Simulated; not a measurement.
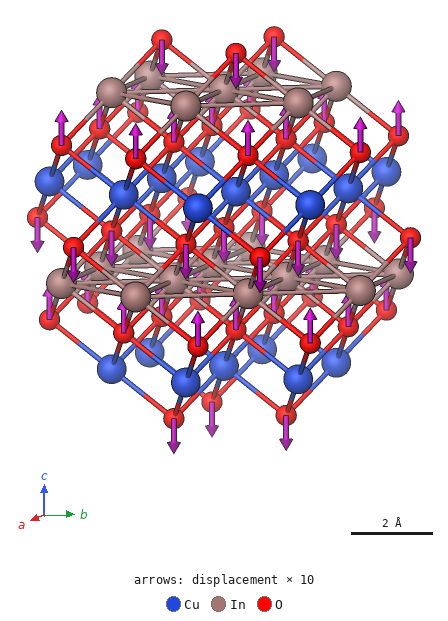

A relaxation of crystalline InCuO$_{2}$ (a generated structure, set up in R-3m). The starting structure is drawn; purple arrows show the displacements (the part carried along by the change of the cell is left out), magnified 10 times.

Style: ball-and-stick. Shown: the atoms within 5.0 Å of the atom that moves most (axes of the conventional cell (3 times the calculation's cell)), slightly off an axis. Lengths and directions refer to the drawn axes.

Computed with DFT, PBE, plane waves, PAW.

The input:
```yaml
crystal:
  lattice:
    - [1.4269556266, 0.8238532151, 4.6604175609]
    - [-1.4269556266, 0.8238532151, 4.6604175609]
    - [0.0, -1.6477064302, 4.6604175609]
  atoms:
    - { symbol: Cu, position: [1.0, 0.0, 0.0] }
    - { symbol: In, position: [0.5, 0.5, 0.5] }
    - { symbol: O, position: [0.25, 0.25, 0.25] }
    - { symbol: O, position: [0.75, 0.75, 0.75] }
kpoints:
  mp_grid: { grid: [10, 10, 10] }
hamiltonian:
  xc: pbe
scf:
  occupations: { method: fermi_dirac, width: 0.02 }
relax:
  f_tol: 0.005
  cell: {}
```

**Which element moves most?**

Oxygen: up to 0.091 Å, against 0.000 Å for copper.

**What happened in the run?**

Over 11 accepted moves (13 points after the start) the energy falls by 1059 meV per atom. The largest force component goes from 1.3 to 0.00043 eV/Å. Pressure: 126.27 GPa at the start and 0.00 GPa at the end. At 2 points the geometry stayed and the basis and grid were re-selected for the new cell (energy shift of 78.5 meV per atom at most each time). The largest moves relative to the cell, 0.091 Å, are those of O3 and O4. O3 goes along −c. Cu and In stay in place. The volume changes by +47.4 %, with a = b 2.854 → 3.283 Å (+15.0 %), c 13.981 → 15.577 Å (+11.4 %). Some distances before and after: In2–In2 2.854 → 3.283 Å, Cu1–O3 2.018 → 2.350 Å, In2–O3 2.018 → 2.247 Å. Among the angles between lasting bonds that change: In2–O4–In2 90.0° → 93.8°, O3–In2–O4 90.0° → 86.2°, O3–In2–O3 90.0° → 93.8°. The space group stays R-3m (No. 166). The run took about 2.1 core-minutes on a shared host.
